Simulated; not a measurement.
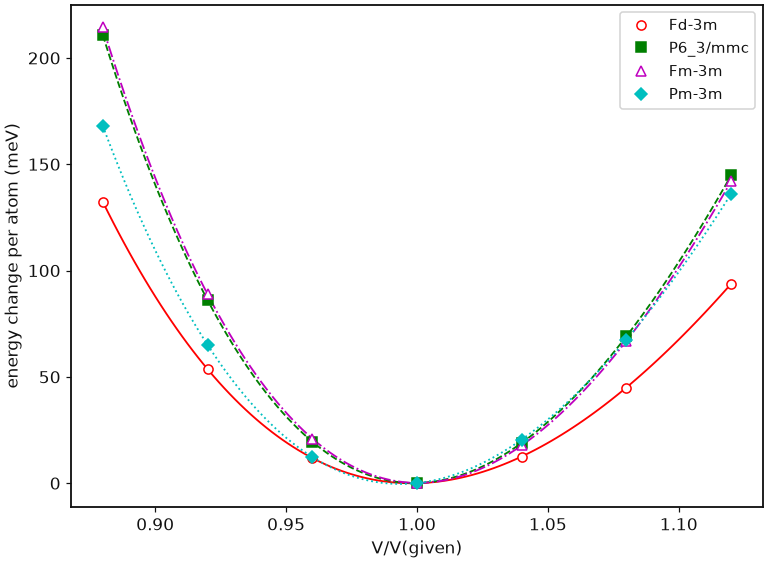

Calculation: plane-wave DFT, scalar-relativistic PAW made under PBE with cores redone for the functional, no dispersion; the given relaxed cell is scaled uniformly, energy at zero smearing counts from the unscaled cell, pressure at the given Fermi-Dirac smearing is positive in compression. Level: PBE, no spin polarisation.

wave cutoff 420 eV; smearing width 0.1 eV.

Energy change per atom against V/V(given), with one curve for each structure, for Mo. Each energy curve has its own zero, so the curves don't rank the structures.

Settings that differ: Fd-3m: k mesh 11×11×11; P6_3/mmc: k mesh 15×15×4; Fm-3m: k mesh 15×15×15; Pm-3m: k mesh 14×14×14; V(given) differs: Fd-3m 23.03 Å³/atom, P6_3/mmc 16.08 Å³/atom, Fm-3m 16.04 Å³/atom, Pm-3m 17.66 Å³/atom.

The fitted equilibrium volumes, smallest first, are Fm-3m 16.04, P6_3/mmc 16.06, Pm-3m 17.54, Fd-3m 22.99 Å³/atom. The fitted bulk moduli, smallest first, are Fd-3m 107, Pm-3m 190, P6_3/mmc 239, Fm-3m 239 GPa.

One of the inputs:
```
crystal:
  lattice:
    - [0.0, 1.9180265839, 1.9180265839]
    - [1.9180265839, 0.0, 1.9180265839]
    - [1.9180265839, 1.9180265839, 0.0]
  atoms:
    - { symbol: Mo, position: [0.0, 0.0, 0.0] }
hamiltonian:
  xc: pbe
  pseudopotentials:
    kind: paw
    paw:
      Mo: "pseudopotentials/Mo.paw"
basis:
  ecutwfc: 420
  fft_grid_basis: typed
kpoints:
  mp_grid: { grid: [15, 15, 15], shift: [0, 0, 0] }
magnetization:
  spin_polarized: false
scf:
  occupations: { method: fermi_dirac, width: 0.1 }
  lower_state_search: "off"
output:
  stress: true
  write_density: true
  write_potential: true
  elf: true
  volumetric_format: npy
```

Run as:
```bash
dft run input.yaml --threads 1 --pin off --max-ram 3584MiB --backend cpu --events-out ev --progress --plain --runs-dir out
```

Cost: 28 timed runs behind this (PBE equation of state) took 1.8 to 14 s of wall time each (median 2.9 s), on one thread of Intel Xeon Platinum 8259CL (Skylake/Cascade Lake). The hosts were shared, so the times are rough. The program was a development build.
